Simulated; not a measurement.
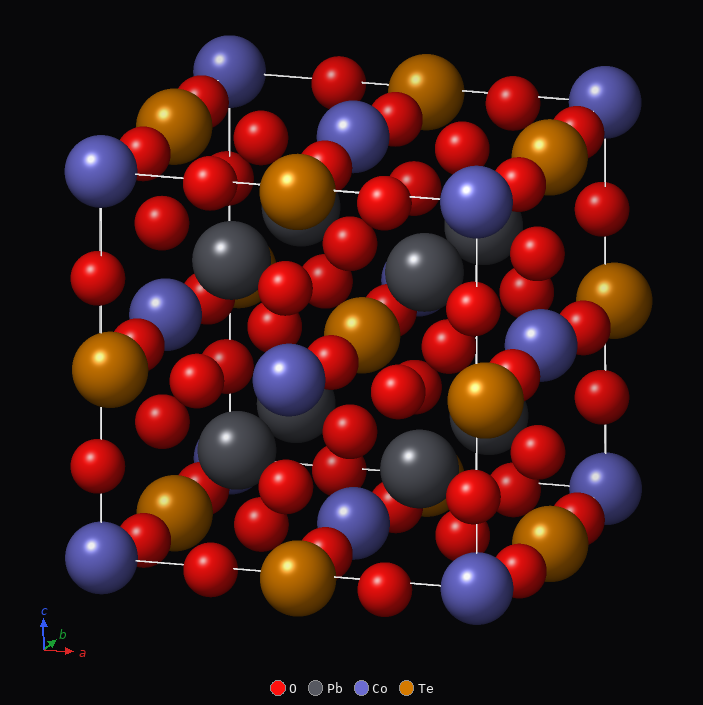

Drawn in the spheres-only manner and seen slightly off an axis. The drawn cell (a repeat of the simulation cell) is drawn as a box. Cell: a = 7.947 Å, b = 7.979 Å, c = 8.024 Å, α = 90.21°, β = 89.46°, γ = 90.24°.

- The material is CoTePb₂O₆.
- The atoms as placed leave only P1.
- It is a distorted form of a face-centred cubic structure, space group Fm-3m (No. 225) within 0.60 Å: double perovskite (elpasolite, K₂NaAlF₆ type).
- Counting shared atoms by their share gives 4 Co, 4 Te, 8 Pb, 24 O, or 40 atoms.

Provenance: a known structure type with the cell strained and the atoms shaken on purpose; not relaxed. It went into a calculation with the program.

At this level of theory the cell isn't at rest (compressed, at 6 GPa and force components up to 5.2 eV/Å), so its distances can differ from those at equilibrium, the more so the softer the solid.

The run behind this (10 atoms in its input) took 63 s of wall time on 2 threads (processor not recorded). The program was a development build.
